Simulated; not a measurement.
**Geometry relaxation, with input and output: RuS2 (part 2 of 2)**

The same run, continued: RuS2 (P4/mmm, 3 atoms in the cell); DFT PBE+D3(BJ), scalar-relativistic, plane waves, PAW, no spin polarisation; cutoff 420 eV, 10×10×16 k-mesh, Gaussian smearing of 0.1 eV. The structure was made by a generator, so it may or may not be a known phase.

Geometry of the input (Å; fractional positions):
```
4.4877  0.0000  0.0000
0.0000  4.4877  0.0000
0.0000  0.0000  2.9736
Ru 0.0000  0.0000  0.0000
S  0.0000  0.5000  0.0000
S  0.5000  0.0000  0.0000
```

The program's output, continued:
```
relax step   5: F+E_penalty+E_count = -7682.88238118 eV  Δ(F+E_penalty+E_count) = -4.694e-4 eV  max|allowed force component| = 5.588e-31 eV/Å  Δτ_max = 0.0000 Å  P = +0.039 GPa  Ω = 60.022 Å³  energy of the carried Pulay correction = -2.899e-5 eV  (3 SCF iters, dr2 threshold 3.00e-7 eV, accepted)
Crystal: 3 atoms, lattice volume = 60.043 Å³
iter 1 solved again at ethr=5.09e-9 eV; its pass at ethr=3.10e-3 eV (dr2=1.43e-6 eV) is discarded
SCF iter   1: F=—  HF=-7682.882452 eV  |F-HF|=—  |Δ(HF+E_count)|=         —  Δρ=5.45e-5  dr2=1.70e-6  ethr=5.09e-9  ⟨swp⟩=2.1  Hψ=19112  notcnv=0
preconditioner: auto → LDOS  [metal: Δε(μ)=0.004 eV  Ē_g=7.668 eV  σ=0.100 eV  W_gap=0.02  n_scr=10 (ndim 8)  ℏωp=21.4 eV  f_vac=0.059  D(μ)=3.41/eV (n_scr^D=38)  β→1.0]
SCF iter   2: F=—  HF=-7682.882389 eV  |F-HF|=—  |Δ(HF+E_count)|=   6.31e-5  Δρ=2.07e-5  dr2=1.42e-7  ethr=5.09e-9  ⟨swp⟩=2.0  Hψ=5876  notcnv=0
SCF iter   3: F=—  HF=-7682.882389 eV  |F-HF|=—  |Δ(HF+E_count)|=   1.07e-8  Δρ=6.80e-6  dr2=3.10e-8  ethr=8.74e-11  ⟨swp⟩=8.2  Hψ=21392  notcnv=0
SCF iter   4: F=-7682.882389 eV  HF=-7682.882389 eV  |F-HF|=2.12e-9  |Δ(HF+E_count)|=  7.13e-10  Δρ=2.03e-6  dr2=3.05e-9  ethr=8.74e-11  ⟨swp⟩=7.0  Hψ=18522  notcnv=0
WARN: dispersion: an atom stands within reach of a switch of its C6 between two reference coordination numbers of its element: through that C6 alone, e_disp changes by 0.025 eV or more while the distances to its neighbours run over a stretch of 0.05 Å that contains this geometry (sites counted from 0 in the run's list of atoms or, in a supercell that it derives, in that cell's: here a list of 3) — site 0 (Ru): coordination number 5.313 (about 5.12 to 5.51 with every neighbour 0.05 Å farther or nearer), switch near 5.374 between the references 1.858 (weight 0.97) and 8.889 (weight 0.03), e_disp changing by some 0.19 eV. This is how the published method behaves, and the energy and the forces stay consistent. Where you compare this geometry's total energy with another's, compare their components.e_disp too, and, where the geometries are yours to choose, keep both on one side of the switch, which a site's coordination number tells: a relaxation that ends in reach of it can search the other side under relax.adjacent_minimum: search, except where no move that the cell, the constraints and the symmetry allow carries the atom there
SCF 6 converged in 4 iterations: F = -7682.882389 eV  dr2 = 3.05e-9
relax step   6: F+E_penalty+E_count = -7682.88238855 eV  Δ(F+E_penalty+E_count) = -7.369e-6 eV  max|allowed force component| = 1.008e-30 eV/Å  Δτ_max = 0.0000 Å  P = +0.008 GPa  Ω = 60.043 Å³  energy of the carried Pulay correction = -3.312e-5 eV  (4 SCF iters, dr2 threshold 2.45e-8 eV, accepted)
Basis set: ecut = 420 eV, 1161 PW (Γ), exchange–correlation on 64×64×40 points (8 copies of the dense FFT grid, shifted against one another)
Initial wavefunctions: pseudopotential atomic-orbital guess (no wavefunctions were taken with the density)
iter 1 solved again at ethr=2.66e-7 eV; its pass at ethr=3.10e-3 eV (dr2=7.45e-5 eV) is discarded
SCF iter   1: F=—  HF=-7682.882147 eV  |F-HF|=—  |Δ(HF+E_count)|=         —  Δρ=8.45e-6  dr2=9.49e-9  ethr=2.66e-7  ⟨swp⟩=3.1  Hψ=27013  notcnv=0
eigensolver tolerance schedule: the retry pair's looser diagonalisation over-reported the residual by 7848.14 of it (diagonalisation noise at 2.07 of the residual, at the tolerance the schedule requests for it); recorded, not acted on — ethr = c·dr2/N_el stays at c = 1.0e-1
SCF iter   2: F=—  HF=-7682.882421 eV  |F-HF|=—  |Δ(HF+E_count)|=   2.74e-4  Δρ=4.43e-6  dr2=4.60e-9  ethr=3.39e-11  ⟨swp⟩=3.0  Hψ=8135  notcnv=0
SCF iter   3: F=—  HF=-7682.882421 eV  |F-HF|=—  |Δ(HF+E_count)|=   1.86e-9  Δρ=1.63e-6  dr2=3.64e-10  ethr=1.64e-11  ⟨swp⟩=2.1  Hψ=5976  notcnv=0
SCF iter   4: F=—  HF=-7682.882421 eV  |F-HF|=—  |Δ(HF+E_count)|=   1.82e-9  Δρ=3.17e-7  dr2=7.36e-11  ethr=1.30e-12  ⟨swp⟩=2.0  Hψ=5549  notcnv=0
SCF iter   5: F=-7682.882421 eV  HF=-7682.882421 eV  |F-HF|=7.28e-12  |Δ(HF+E_count)|=  1.73e-11  Δρ=1.70e-7  dr2=8.29e-12  ethr=1.00e-12  ⟨swp⟩=5.8  Hψ=15667  notcnv=0
WARN: dispersion: an atom stands within reach of a switch of its C6 between two reference coordination numbers of its element: through that C6 alone, e_disp changes by 0.025 eV or more while the distances to its neighbours run over a stretch of 0.05 Å that contains this geometry (sites counted from 0 in the run's list of atoms or, in a supercell that it derives, in that cell's: here a list of 3) — site 0 (Ru): coordination number 5.313 (about 5.12 to 5.51 with every neighbour 0.05 Å farther or nearer), switch near 5.374 between the references 1.858 (weight 0.97) and 8.889 (weight 0.03), e_disp changing by some 0.19 eV. This is how the published method behaves, and the energy and the forces stay consistent. Where you compare this geometry's total energy with another's, compare their components.e_disp too, and, where the geometries are yours to choose, keep both on one side of the switch, which a site's coordination number tells: a relaxation that ends in reach of it can search the other side under relax.adjacent_minimum: search, except where no move that the cell, the constraints and the symmetry allow carries the atom there
SCF 7 converged in 5 iterations: F = -7682.882421 eV  dr2 = 8.29e-12
relax step   7: F+E_penalty+E_count = -7682.88242084 eV  Δ(F+E_penalty+E_count) = -3.229e-5 eV  max|allowed force component| = 1.443e-30 eV/Å  Δτ_max = 0.0000 Å  P = +0.008 GPa  Ω = 60.043 Å³  stress off target by 4.09e-2 GPa  SCF on the basis re-selected at this cell (its energy is not comparable with the rows above)  (5 SCF iters)
```

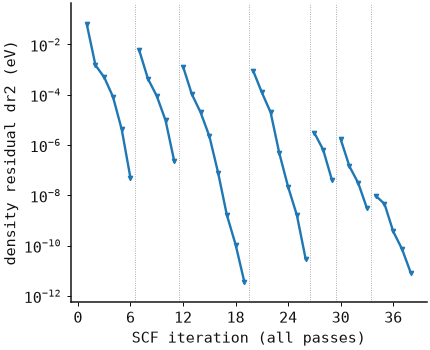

Figure 1. Convergence of the self-consistent field: density residual dr2 against the SCF iteration. The dotted lines part the SCF passes of the relaxation: geometry steps, rejected trials and re-solves on a re-selected basis. The 7 passes take 3 to 8 iterations each, 38 in all.

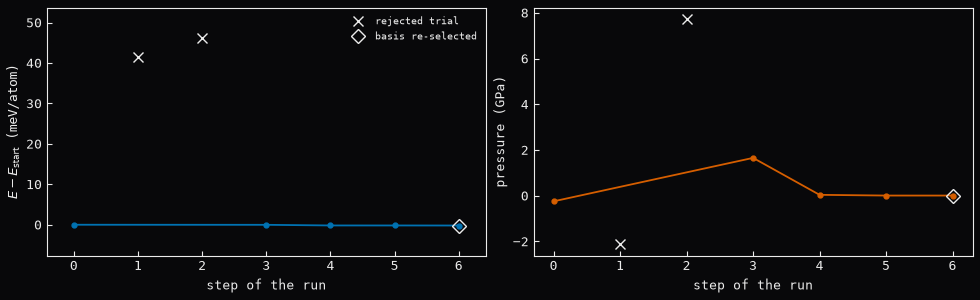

Figure 2. Progress of the relaxation, step by step (the first geometry is step 0 here and step 1 in the log). The energy falls by 0.2 meV per atom in 5 geometry steps. All forces vanish by symmetry, so only the cell relaxes. The pressure goes from −0.24 to 0.01 GPa. The line search rejected the trial steps at points 1, 2 (counted from 0) and went back. The atoms keep their places relative to the cell (all moves are under 0.005 Å). The volume changes by +0.3 %, with a = b 4.488 → 4.495 Å (+0.2 %), c 2.974 → 2.971 Å (−0.1 %). The space group stays P4/mmm (No. 123). A last SCF at the same geometry on a re-selected plane-wave basis shifts the energy by next to nothing (0.0 meV per atom). (Atoms are counted from 1 in the order of the input.)

```
basis re-selected at this cell: Δ(F+E_penalty+E_count) = -3.229e-5 eV, ΔP = -0.001 GPa vs the last step (what re-selecting the basis moved, of the pressure what is left beyond the Pulay correction that the steps carried, after the strain that the cell walked since its last selection, with what the two solves' SCF thresholds leave and, on support functions, any second-order correction that the steps lacked; it is no measure of the basis error at this ecutwfc). The dense FFT grid was sized anew with the basis: this SCF ran on 32×32×20 points, the steps before it on 30×30×20, so part of this shift can come from that change (see relax.cell in the input reference). This SCF's stress stands 4.09e-2 GPa from its target on what of the cell is left free (relax.cell.stress_tol is 5.00e-2 GPa) and its largest allowed force component is 1.44e-30 eV/Å (relax.f_tol is 1.00e-2 eV/Å): within both
SCF converged after 5 iterations
Free energy (F): -7682.882421 eV
Harris-Foulkes:  -7682.882421 eV  (|F-HF|=7.28e-12)
Internal energy: -7682.865388 eV  (E = F + TS)
E sigma→0 (E₀):  -7682.873904 eV
Entropy (-TS):   -0.017033 eV (-5.678 meV/atom)
Fermi energy:    8.680253 eV
--- Per-component energies (eV) ---
  E_band       = -264.922595
  E_kinetic    = 725.851389
  E_local      = -2752.219333  (includes V_loc(G=0)·N_el)
  E_nonlocal   = 401.603727
  E_hartree    = 1001.256519
  E_xc         = -382.076047
  E_vxc        = -410.515202  (∫ρ·V_xc dr)
  E_paw        = -4661.729111  (= ΣΔE_a)
  E_vpaw       = -232.155968  (= ΣTr[D̂ρ^β])
  E_aug_tail   = -0.000174  (compensation charges beyond the density's cutoff)
  E_ewald      = -2014.351448
  E_disp       = -1.200909  (pairwise vdW)
  E_smearing   = -0.017033  (= −TS)
  E_closure    = 0.000000  (closes the sum)
  Σ components = -7682.882421   (vs F -7682.882421, Δ=0.00e0)
--- Forces (eV/Å), atoms counted from 1 ---
  atom   1  Ru    -0.00000000     0.00000000     0.00000000
  atom   2  S      0.00000000    -0.00000000     0.00000000
  atom   3  S      0.00000000     0.00000000    -0.00000000
  max |Σ_I F_I| component: 9.95e-31 eV/Å
--- Stress (GPa, compression-positive) ---
        0.032140      -0.000000      -0.000000
       -0.000000       0.032140      -0.000000
       -0.000000      -0.000000      -0.040890
  P = ⅓ Tr σ = 0.0078 GPa (0.078 kbar)
--- Band table (eV; the first three rows and the last of 189) ---
  k-point 0: bands = ["-64.4055", "-34.6461", "-34.6461", "-33.9177", "-5.8373", "-4.5340", "4.2466", "4.2466", "5.4011", "5.7700", "7.5777", "7.5777", "7.5963", "7.5963", "7.7887", "8.8288", "9.7830", "12.0560"]
  k-point 1: bands = ["-64.4050", "-34.6455", "-34.6455", "-33.9250", "-5.7996", "-4.5017", "4.2731", "4.2731", "5.4410", "5.7820", "7.4946", "7.4946", "7.6484", "7.6484", "7.7689", "8.6177", "9.5788", "12.0972"]
  k-point 2: bands = ["-64.4034", "-34.6436", "-34.6436", "-33.9455", "-5.6892", "-4.4075", "4.3513", "4.3513", "5.5045", "5.8164", "7.3297", "7.3297", "7.6810", "7.7272", "7.7272", "8.1488", "9.0842", "12.2203"]
  k-point 188: bands = ["-64.3905", "-34.6332", "-34.6332", "-34.1051", "-3.2027", "-3.2027", "2.3377", "2.5604", "3.0679", "3.0679", "3.5465", "8.6136", "8.6136", "9.4410", "9.4538", "10.4216", "10.8303", "13.1052"]
--- Relaxed structure (6 steps of the walk, 4 accepted, 1 SCFs on fresh bases) ---
  F+E_penalty+E_count = -7682.88242084 eV   max|allowed force component| = 1.443e-30 eV/Å   (the final SCF, on the basis selected at the relaxed cell)
  cell:  # Å, volume = 60.0427 Å³
    - [4.495457028653553, -1.380707690224921e-35, 0.0]
    - [0.0, 4.495457028653553, 0.0]
    - [0.0, 0.0, 2.9710679452981976]
  atoms:
    - { symbol: Ru, position: [-4.645051477079539e-37, -1.4843209607209053e-38, 0.0] }
    - { symbol: S, position: [6.985039815157202e-38, 0.5, 0.0] }
    - { symbol: S, position: [0.5, 5.588031852125761e-38, 0.0] }
```

Trajectory as extended XYZ (Å, eV, eV/Å), 7 frames, from step=1 to step=7:
```
3
Lattice="4.4877 0.0000 0.0000 0.0000 4.4877 0.0000 0.0000 0.0000 2.9736" Properties=species:S:1:pos:R:3:forces:R:3 step=1 energy=-7682.88185 pressure_GPa=-0.24
Ru    0.0000    0.0000    0.0000    0.0000   0.0000   0.0000
S     0.0000    2.2438    0.0000    0.0000   0.0000   0.0000
S     2.2438    0.0000    0.0000    0.0000   0.0000   0.0000
3
Lattice="4.4918 0.0000 0.0000 0.0000 4.4918 0.0000 0.0000 0.0000 2.9083" Properties=species:S:1:pos:R:3:forces:R:3 step=2 energy=-7682.75770 pressure_GPa=-2.12 accepted=F
Ru    0.0000    0.0000    0.0000    0.0000   0.0000   0.0000
S     0.0000    2.2459    0.0000    0.0000   0.0000   0.0000
S     2.2459    0.0000    0.0000    0.0000   0.0000   0.0000
3
Lattice="4.4897 0.0000 0.0000 0.0000 4.4897 0.0000 0.0000 0.0000 2.9409" Properties=species:S:1:pos:R:3:forces:R:3 step=3 energy=-7682.74297 pressure_GPa=7.74 accepted=F
Ru    0.0000    0.0000    0.0000    0.0000   0.0000   0.0000
S     0.0000    2.2449    0.0000    0.0000   0.0000   0.0000
S     2.2449    0.0000    0.0000    0.0000   0.0000   0.0000
3
Lattice="4.4933 0.0000 0.0000 0.0000 4.4933 0.0000 0.0000 0.0000 2.9694" Properties=species:S:1:pos:R:3:forces:R:3 step=4 energy=-7682.88191 pressure_GPa=1.66
Ru    0.0000    0.0000    0.0000    0.0000   0.0000   0.0000
S     0.0000    2.2466    0.0000    0.0000   0.0000   0.0000
S     2.2466    0.0000    0.0000    0.0000   0.0000   0.0000
3
Lattice="4.4945 0.0000 0.0000 0.0000 4.4945 0.0000 0.0000 0.0000 2.9713" Properties=species:S:1:pos:R:3:forces:R:3 step=5 energy=-7682.88238 pressure_GPa=0.04
Ru    0.0000    0.0000    0.0000    0.0000   0.0000   0.0000
S     0.0000    2.2473    0.0000    0.0000   0.0000   0.0000
S     2.2473    0.0000    0.0000    0.0000   0.0000   0.0000
3
Lattice="4.4955 0.0000 0.0000 0.0000 4.4955 0.0000 0.0000 0.0000 2.9711" Properties=species:S:1:pos:R:3:forces:R:3 step=6 energy=-7682.88239 pressure_GPa=0.01
Ru    0.0000    0.0000    0.0000    0.0000   0.0000   0.0000
S     0.0000    2.2477    0.0000    0.0000   0.0000   0.0000
S     2.2477    0.0000    0.0000    0.0000   0.0000   0.0000
3
Lattice="4.4955 0.0000 0.0000 0.0000 4.4955 0.0000 0.0000 0.0000 2.9711" Properties=species:S:1:pos:R:3:forces:R:3 step=7 energy=-7682.88242 pressure_GPa=0.01
Ru    0.0000    0.0000    0.0000    0.0000   0.0000   0.0000
S     0.0000    2.2477    0.0000    0.0000   0.0000   0.0000
S     2.2477    0.0000    0.0000    0.0000   0.0000   0.0000
```

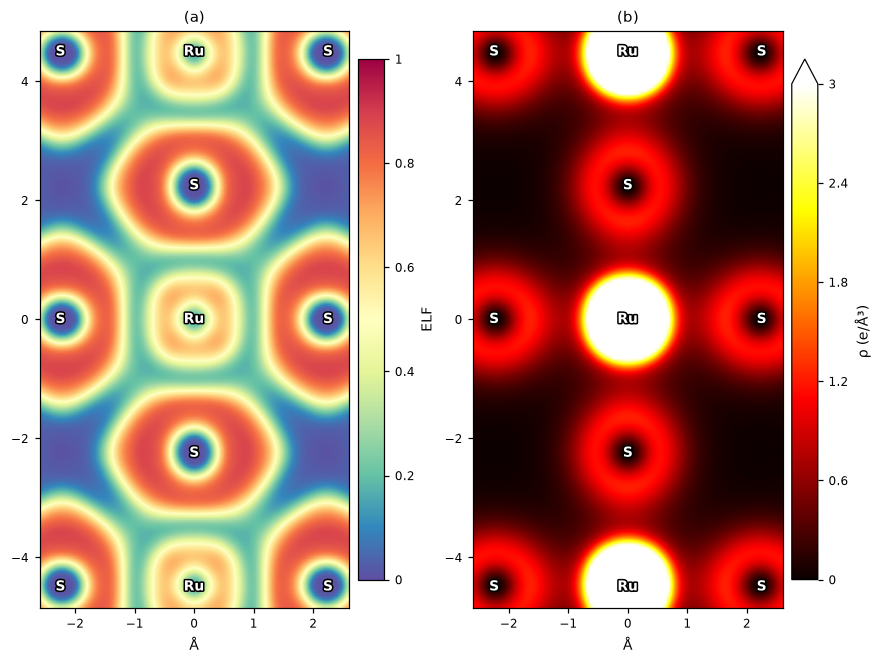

Figure 3. (a) electron localisation function; (b) valence pseudo-density on the (001) plane of the conventional cell. The section cuts through Ru and S sites. Ru–S (2.25 Å): ρ at the midpoint is about 0.72 e/Å³; the ELF is about 0.35 at the midpoint. Away from the nuclei the density in this plane falls to 0.02 e/Å³ at its lowest. The strong features right at Ru lie inside the PAW spheres (semicore, d or f shells) and say nothing about bonding. In a PAW calculation such maps are meaningful between the atoms, not at the nuclei.

Summary:

- outcome: converged
- space group (tolerance 0.01 Å): P4/mmm (123)
- electrons treated: 28
- free energy: −7682.8824 eV
- Fermi energy: 8.680 eV
- gap on the k-point mesh: none (metallic)
- pressure: 0.01 GPa
- final volume: 60.04 Å³
- largest force (length of the vector) at the end: under 0.001 eV/Å
- final cell: a = 4.495 Å, b = 4.495 Å, c = 2.971 Å, α = 90.00°, β = 90.00°, γ = 90.00°
- wall time: 2.5 min
- peak memory: 0.46 GiB

Hardware used: one thread of Arm Neoverse N1. The host was shared, and the program was a development build.
